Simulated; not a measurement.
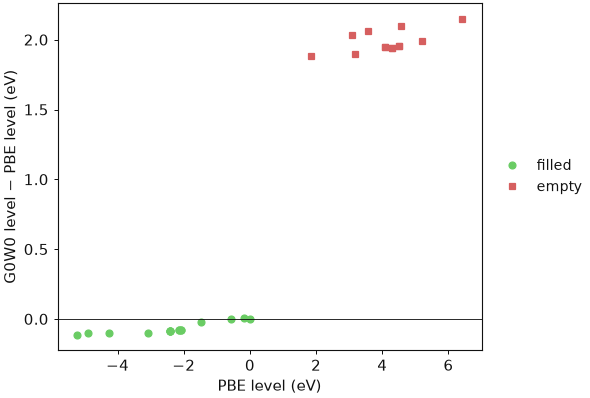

Change of each level from PBE to G0W0 against its PBE energy, both sets counted from their own valence top. Levels over 8 eV under the top or 5 eV above the conduction bottom aren't drawn.

System: LiH (wurtzite type before relaxing), space group P6_3/mmc (No. 194), 4 atoms in the cell, relaxed with r2SCAN; a = 3.256 Å, c = 4.068 Å (hexagonal axes). Starting point: PBE, built-in PAW set, no spin polarisation, no spin-orbit coupling, 6×6×4 k mesh, 420 eV cutoff, fixed occupations. Many-body step: G0W0 with empty bands 111, screening cutoff 120 eV and frequency treatment contour deformation.

Question: What does G0W0 do to the gap?

Answer: Over the k points that were corrected, the smallest gap goes from 1.83 eV in PBE (Γ to K) to 3.72 eV in G0W0 (Γ to K), a change of +1.89 eV (+103 %).

Question: Is the correction a rigid shift of the empty levels?

Answer: Counted from the valence top, the lowest empty level moves by +2.03 eV at Γ, +1.89 eV at K and +1.95 eV at H; over the 8 points that were corrected the shifts run from +1.89 to +2.10 eV: a spread of 0.21 eV on a mean of 1.98 eV, so one scissor shift describes this level only roughly. Only two empty levels a point were corrected, so a higher one could drop under them. The top filled level also moves against the valence top, by −0.08 eV at L.

Question: Is the valence band stretched or squeezed?

Answer: Down to 5.2 eV under the top, the filled levels keep their depth under the top to within 0.11 eV.

| k point | PBE direct gap (eV) | G0W0 direct gap (eV) |
| --- | --- | --- |
| Γ | 3.08 | 5.11 |
| K | 3.91 | 5.87 |
| H | 6.23 | 8.26 |

The k mesh is thin for GW. The usual form of LiH is rocksalt. Bands, cutoffs and mesh are finite, so these values aren't at the basis limit.

Run time: the run behind this (4 atoms in its input) took 15 s on 2 threads of Intel Xeon 6975P-C (Granite Rapids), with a peak memory of 0.41 GiB. Launch command: `dft run input.yaml --threads 2 --pin off --max-ram 2211MiB --backend cpu --events-out ev --progress --plain --runs-dir out`. The host was shared, and the program was a development build.
